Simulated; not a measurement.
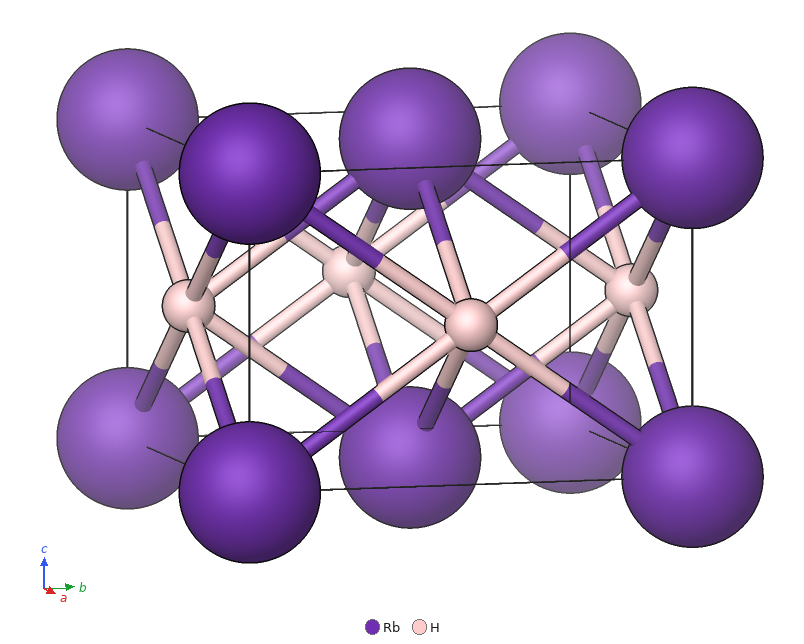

The figure gives a ball-and-stick picture of the atoms, viewed slightly off an axis. The wireframe shows the conventional unit cell.

RbH, space group Cmmm (No. 65), a = 4.983 Å, b = 5.110 Å, c = 3.568 Å, α = 90.00°, β = 90.00°, γ = 90.00°. The initial geometry was a structure type filled with these elements by a generator (whether the compound takes this form wasn't checked). The cell was then strained or its atoms displaced on purpose. A calculation with the program used it as input.

This one geometry was computed with an electronic-structure code (DFT, plane waves, PAW) at three levels of theory: r2SCAN, PBE and HSE06. It was relaxed with r2SCAN and then strained.

Q: How does the band gap change with the level of theory?

A: PBE: a gap of 2.37 eV, indirect; r2SCAN: a gap of 2.94 eV, indirect; HSE06: a gap of 3.32 eV, indirect.

Q: Collect the results in a table.

A:
| level | cutoff (eV) | k-mesh of the run's cell | gap (eV) | pressure (GPa) |
| --- | --- | --- | --- | --- |
| r2SCAN | 500 | 8×8×8 | 2.94 | 0.0 |
| PBE | 420 | 8×8×8 | 2.37 | 0.6 |
| HSE06 | 420 | 6×6×6 | 3.32 | 0.3 |

Gaps are taken on the k-mesh, the band path or extra points of each run.

Wall-clock times with 2 atoms in the input: PBE single point, 1.6 s; r2SCAN single point, 4.8 s; HSE06 single point, 31 s. They ran on 4 threads (processor not recorded). Launch command: `dft run input.yaml --threads 4 --pin off --max-ram 3686MiB --backend cpu --events-out ev --progress --plain --runs-dir out`. Each time covers all that its run computed. The program was a development build.
